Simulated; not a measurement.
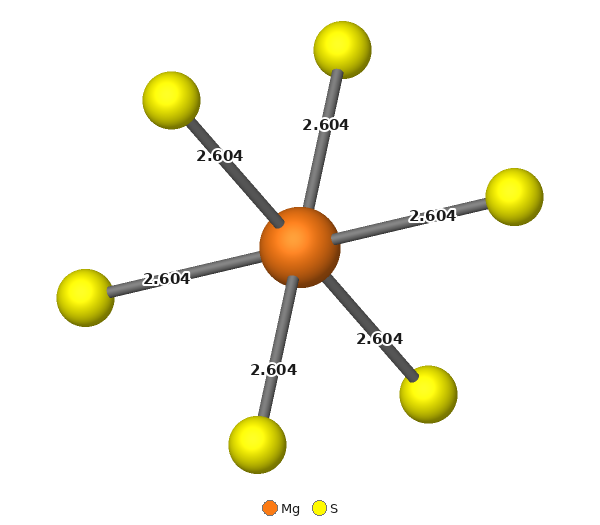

The surroundings of site Mg3 (at 0.000, 0.000, 0.500) in MgS (P-3m1, No. 164), with bond lengths in Å.

Origin of the cell: coordinates from a relaxation with the program, DFT PBE, scalar-relativistic, plane waves, PAW; the starting structure was generated, so it need not be a known form of this composition.

```yaml
crystal:
  lattice:
    - [3.66667, 0.00000, 0.00000]
    - [-1.83334, 3.17543, 0.00000]
    - [0.00000, 0.00000, 15.62859]
  atoms:
    - { symbol: Mg, position: [0.33333, 0.66667, 0.69394] }
    - { symbol: S, position: [0.00000, 0.00000, 0.79124] }
    - { symbol: Mg, position: [0.66667, 0.33333, 0.89534] }
    - { symbol: S, position: [0.00000, 0.00000, 0.00000] }
    - { symbol: Mg, position: [0.33333, 0.66667, 0.10466] }
    - { symbol: S, position: [0.00000, 0.00000, 0.20876] }
    - { symbol: Mg, position: [0.66667, 0.33333, 0.30606] }
    - { symbol: S, position: [0.33333, 0.66667, 0.40299] }
    - { symbol: Mg, position: [0.00000, 0.00000, 0.50000] }
    - { symbol: S, position: [0.66667, 0.33333, 0.59701] }
```

Bond valence s = exp((R0 − d)/b), R0 fitted to published crystal structures with b = 0.37 Å; R0 in Å: Mg2+–S 2.186.

Calculate the bond-valence sum of Mg3 from the bonds drawn.

6 × 0.323 = 1.94 v.u., against a formal valence of 2: a close match.

And over the whole structure?

| site | x, y, z | formal valence | bond-valence sum | difference |
| --- | --- | --- | --- | --- |
| Mg1 | 0.333, 0.667, 0.694 | +2 | 1.95 | -0.05 |
| S1 | 0.000, 0.000, 0.791 | −2 | 1.79 | -0.21 |
| Mg2 | 0.667, 0.333, 0.895 | +2 | 1.62 | -0.38 |
| S2 | 0.000, 0.000, 0.000 | −2 | 1.61 | -0.39 |
| S3 | 0.333, 0.667, 0.403 | −2 | 1.96 | -0.04 |
| Mg3 | 0.000, 0.000, 0.500 | +2 | 1.95 | -0.05 |

These sums include all anions within 5 Å. The global instability index (root mean square of the differences over all atoms) is 0.23 v.u.: above 0.2, which by the usual rule of thumb marks a strained structure, or a parameter that doesn't suit the bond. Cells relaxed with PBE tend to have slightly long bonds, which would lower such sums; a cell held at other lengths needn't follow.

Cost: the PBE cell relaxation behind this (10 atoms in its input) took 82 s on one thread of Arm Neoverse V1, with a peak memory of 0.51 GiB. Command: `dft run input.yaml --threads 1 --pin off --max-ram 2560MiB --backend cpu --events-out ev --progress --plain --runs-dir out`. The host was shared, so the time is rough. The program was a development build.
